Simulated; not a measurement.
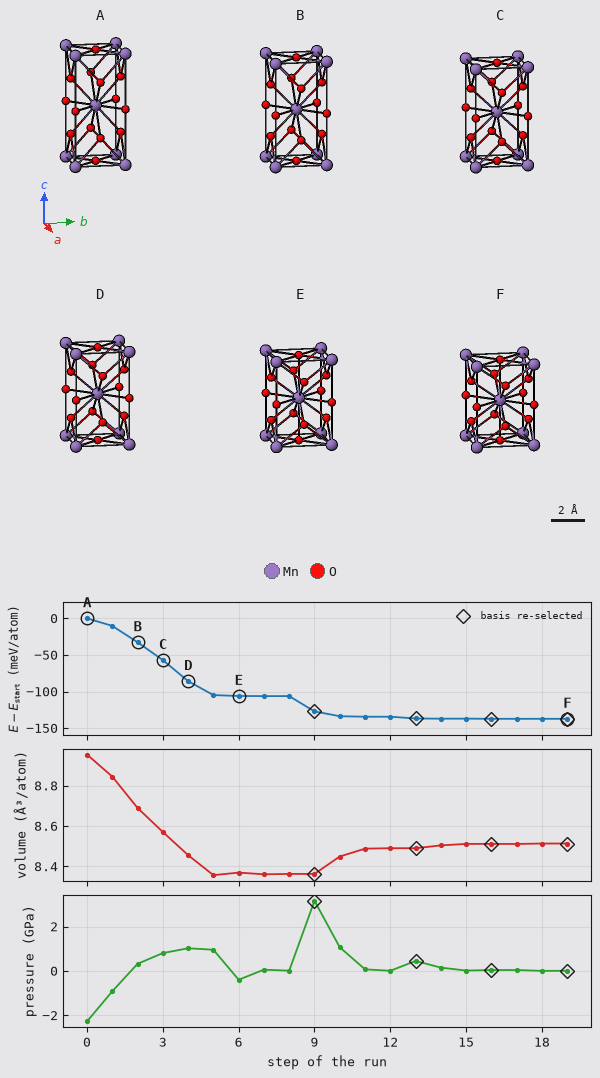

Frames of a relaxation of a crystal of MnO$_{3}$ (built on the TiAl3 (D0_22)_139 type), marked on the history of the run. Style: ball-and-stick. Shown: the conventional cell (2 times the calculation's cell), slightly off an axis. Lengths and directions refer to the drawn axes.

Case: TiAl3 (D0_22) type (I4/mmm, No. 139).

Level of theory: DFT PBE, scalar-relativistic, plane waves, PAW. Settings: plane-wave cutoff 420 eV; k-point mesh 20 × 20 × 20; occupations gaussian; smearing width 0.1 eV; collinear spin; cell and atoms relaxed; force threshold 0.01 eV/Å; at most 80 steps.

**Describe the path.**

Over 15 accepted moves (19 points after the start) the energy falls by 137 meV per atom. All forces vanish by symmetry, so only the cell relaxes. Pressure: −2.28 GPa at the start and 0.01 GPa at the end. At 4 points the geometry stayed and the basis and grid were re-selected for the new cell (energy shift of 20.9 meV per atom at most each time). No atom moves by more than 0.005 Å relative to the cell. Cell: a = b 3.177 → 3.637 Å (+14.5 %), c 7.097 → 5.150 Å (−27.4 %). Volume −4.9 %. Near-neighbour distances that change, for instance: Mn–O 3.548 → 2.575 Å, Mn–O 2.247 → 2.571 Å, Mn–O 2.381 → 2.228 Å. Among the angles between lasting bonds that change: Mn–O–Mn 83.7° → 109.4°, Mn–O–Mn 123.7° → 109.5°. The space group (tolerance 0.01 Å) goes from I4/mmm (No. 139) to Fm-3m (No. 225). The run took 27 min on 1 thread of Arm Neoverse V1, with other jobs on the host, peak memory 1.3 GiB. Energy changes below include the shifts from bases selected anew. From step 0 to 2: volume −3.0 %, energy −32.7 meV per atom. From step 2 to 3: volume −1.4 %, energy −24.4 meV per atom. From step 3 to 4: volume −1.3 %, energy −28.7 meV per atom. From step 4 to 6: volume −1.0 %, energy −20.3 meV per atom. From step 6 to 19: volume +1.7 %, energy −31.2 meV per atom.

```tsv
step	E − E(0), meV/atom	pressure, GPa	volume, Å³/atom	note
0	0.00	-2.28	8.954	
1	-10.34	-0.92	8.845	
2	-32.72	0.32	8.689	
3	-57.10	0.80	8.571	
4	-85.79	1.02	8.456	
5	-104.86	0.95	8.357	
6	-106.08	-0.40	8.369	
7	-106.28	0.06	8.361	
8	-106.27	0.01	8.363	
9	-127.16	3.16	8.363	same geometry, new basis
10	-133.74	1.06	8.449	
11	-134.44	0.07	8.488	
12	-134.43	0.01	8.490	
13	-136.82	0.45	8.490	same geometry, new basis
14	-137.10	0.15	8.504	
15	-137.05	0.02	8.512	
16	-137.28	0.04	8.512	same geometry, new basis
17	-137.30	0.04	8.511	
18	-137.28	0.00	8.513	
19	-137.30	0.01	8.513	same geometry, new basis
```
